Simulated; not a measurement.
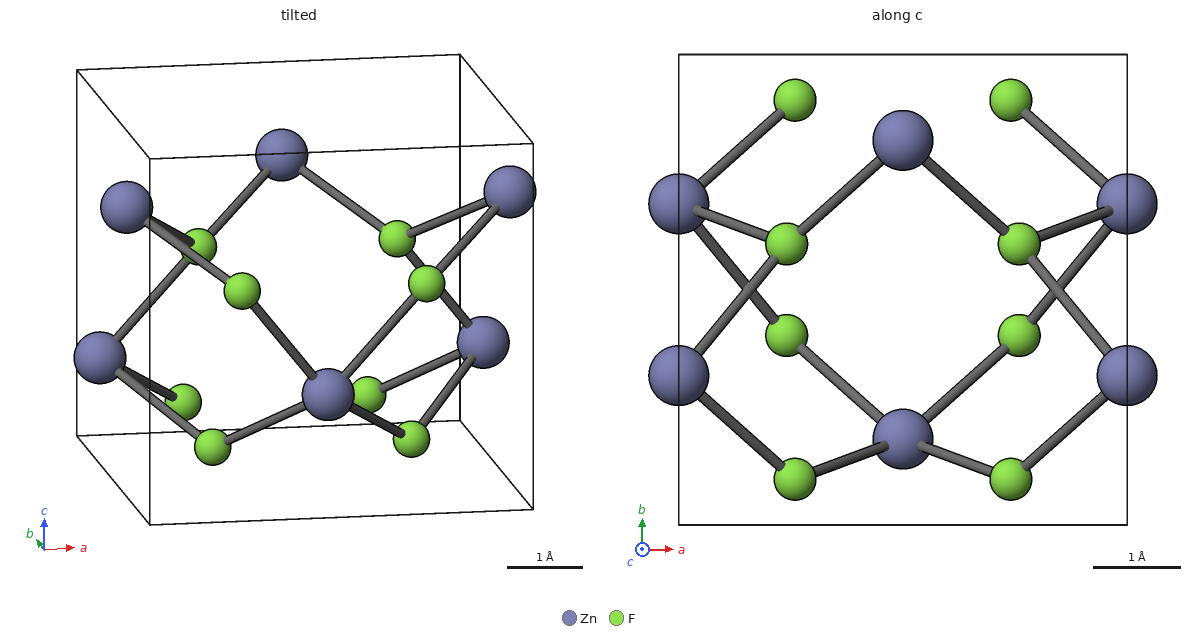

The image is a ball-and-stick drawing of a crystal, viewed slightly off an axis and along the c axis. The conventional unit cell is drawn as a box. Cell: a = 5.21 Å, b = 5.46 Å, c = 5.02 Å, α = 90.00°, β = 90.00°, γ = 90.00°.

Its origin is a structure type filled with these elements by a generator (whether the compound takes this form wasn't checked). Earlier steps of the study may have refined or changed the cell and positions. It went into a calculation with the program.

Q: What can be read from this drawing?

A: The stoichiometry is ZnF2. Space group: Cmc2_1 (No. 36). Lattice: base-centred orthorhombic. In the cell are 4 Zn, 8 F, which makes 4 formula units. Each Zn is bonded to six F in a distorted trigonal prismatic arrangement at about 2.0 to 2.2 Å. F is surrounded by three Zn at about 2.0 to 2.2 Å. The bonds build a three-dimensional framework.

Setup: unnamed code, DFT r2SCAN, scalar-relativistic, plane waves, PAW; a 500 eV plane-wave basis, k-points about 0.28 Å⁻¹ apart, Gaussian smearing of 0.02 eV, no spin polarisation.

Q: What is the electronic character?

A: An insulator at this level, with a gap of 3.78 eV, indirect.

Q: What are the atomic charges by Bader's partition?

A: Zn +1.53 e; F -0.76 e.

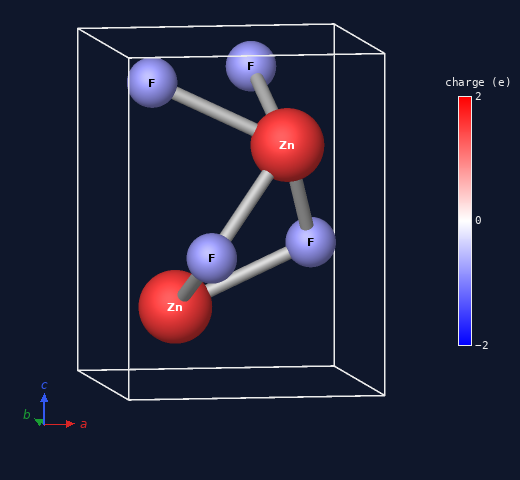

The atoms coloured by those charges. The run's cell of 6 atoms is drawn, so axes and origin can differ from the first picture.

Q: Has the structure come to rest?

A: No. The largest force is 0.08 eV/Å, on F. The pressure is -6.0 GPa, so the cell would contract.

Timing: the r2SCAN single point behind this (6 atoms in its input) took 2.4 min of wall time on one thread of Arm Neoverse V2, with a peak memory of 0.65 GiB. The command was `dft run input.yaml --threads 1 --pin off --max-ram 2560MiB --backend cpu --events-out ev --progress --plain --runs-dir out`. The host was shared, so the time is rough. The program was a development build.
